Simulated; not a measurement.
# Rb3AlF6: what the fields show

```
CELL_PARAMETERS angstrom
6.34355 0.00000 0.00000
-3.17178 5.49368 0.00000
0.00000 0.00000 14.89178
ATOMIC_POSITIONS crystal
Rb 0.00000 0.00000 0.00000
Rb 0.66667 0.33333 0.33333
Rb 0.33333 0.66667 0.66667
Rb 0.66667 0.33333 0.07777
Rb 0.33333 0.66667 0.41110
Rb 0.00000 0.00000 0.74443
Rb 0.00000 0.00000 0.25557
Rb 0.66667 0.33333 0.58890
Rb 0.33333 0.66667 0.92223
Al 0.33333 0.66667 0.16667
Al 0.00000 0.00000 0.50000
Al 0.66667 0.33333 0.83333
F 0.59560 0.73629 0.09583
F 0.26227 0.06962 0.42917
F 0.92893 0.40296 0.76250
F 0.40296 0.47403 0.23750
F 0.06962 0.80736 0.57083
F 0.73629 0.14069 0.90417
F 0.52597 0.92893 0.23750
F 0.19264 0.26227 0.57083
F 0.85931 0.59560 0.90417
F 0.14069 0.40440 0.09583
F 0.80736 0.73773 0.42917
F 0.47403 0.07107 0.76250
F 0.26371 0.85931 0.09583
F 0.93038 0.19264 0.42917
F 0.59704 0.52597 0.76250
F 0.07107 0.59704 0.23750
F 0.73773 0.93038 0.57083
F 0.40440 0.26371 0.90417
```

Space group R-3; a cell that goes back to a database of computed crystals (as listed there, or changed since), not necessarily the ambient phase; started from the Na3AlF6-148 prototype, which need not be the ambient phase.

These are results of an electronic-structure code, DFT, PBEsol, plane waves, PAW, not measurements.

The density is the valence pseudo-density of a PAW calculation; it isn't the true density close to the nuclei.

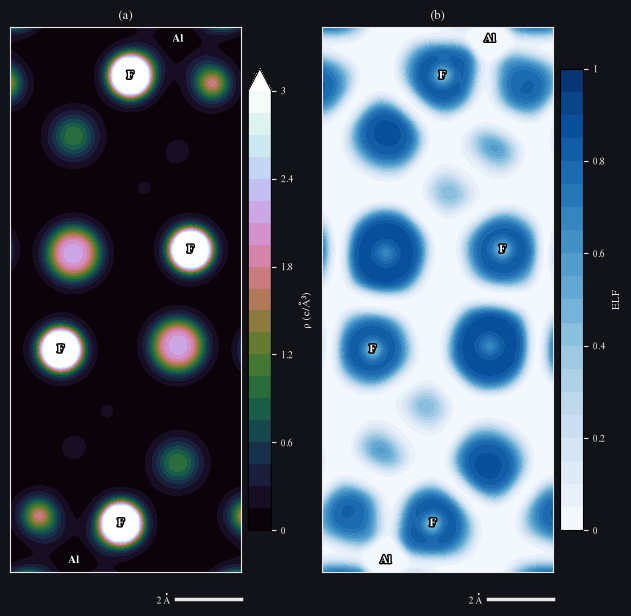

Figure 1. (a) valence electron density; (b) electron localisation function on the (011) plane of the conventional cell.

> What do the fields say about this system?

The plane passes through Al and F nuclei. Atoms just off the plane (Rb, 0.5 Å away and F, 0.6 Å away) can leave unmarked features too. Al–F (1.83 Å): the density is about 0.59 e/Å³ at the midpoint; the ELF peaks at about 0.80 in the valence shell of F, 0.6 Å from its nucleus, and is about 0.75 at the midpoint. Between the atoms the lowest density in this plane is 0.009 e/Å³.

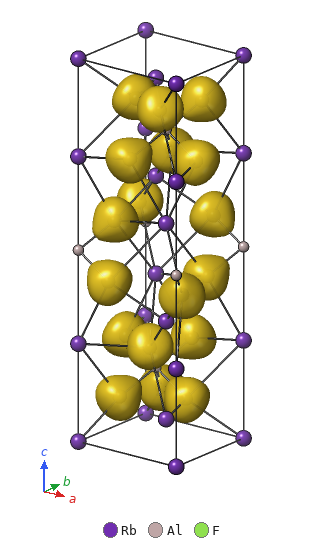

Figure 2. Isosurface of the electron localisation function at 0.65 (yellow), seen slightly off an axis. Only the valence region is drawn (cores and ρ < 0.01 e/Å³ removed). Sticks mark near contacts.

> Where are the electrons localised?

The surface consists of 18 regions on F in which the atom's valence shell and bonds are merged, counted in one cell of 30 atoms. Regions shared between cells count once. Along the contacts the grid gives the following. Rb–F (2.67 Å): the ELF is about 0.10 at the midpoint; an ionic contact with no shared pair.

> Does the calculation give a band gap?

It is gapped, with a Kohn–Sham gap of 6.4 eV at the computed k-points (the band edges may lie off the mesh, which would make the gap smaller).

The PBEsol relaxation behind this (10 atoms in its input) took 16 s of wall time on 4 threads of Arm Neoverse V1, with a peak memory of 0.51 GiB. Launch command: `dft run input.yaml --threads 4 --pin off --max-ram 4608MiB --backend cpu --events-out ev --progress --plain --runs-dir out`. The host was shared, so the time is rough. The program was a development build.
